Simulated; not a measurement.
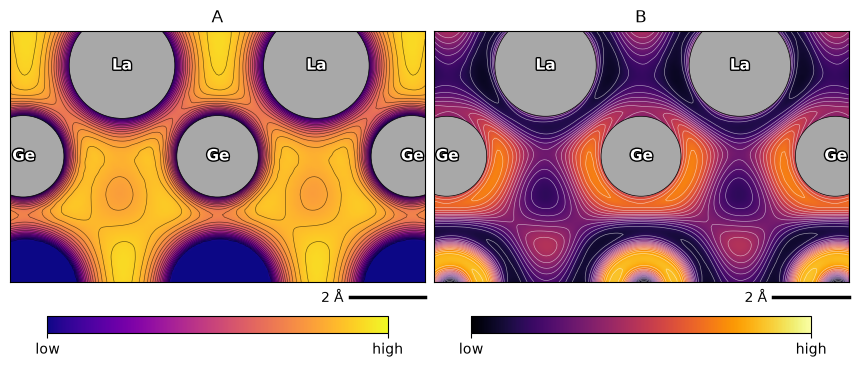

LaGe: 2 fields on the (100) plane of the conventional cell, with unlabelled colour scales. Grey discs cover the atomic cores.

Space group P1; built by placing these elements on a known structure type; not relaxed (largest force 0.7 eV/Å); computed pressure about −10 GPa in this cell.

All numbers below come from an electronic-structure code, DFT, PAW plane waves, PBEsol.

Q: The panels show electron localisation function and electrostatic potential energy of an electron in some order. Assign them.

A: Panel A: electrostatic potential energy of an electron (low next to the atoms, rising into the space between them). Panel B: electron localisation function.

Run time: the run behind this (4 atoms in its input) took 29 s of wall time on one thread (processor not recorded). The program was a development build.
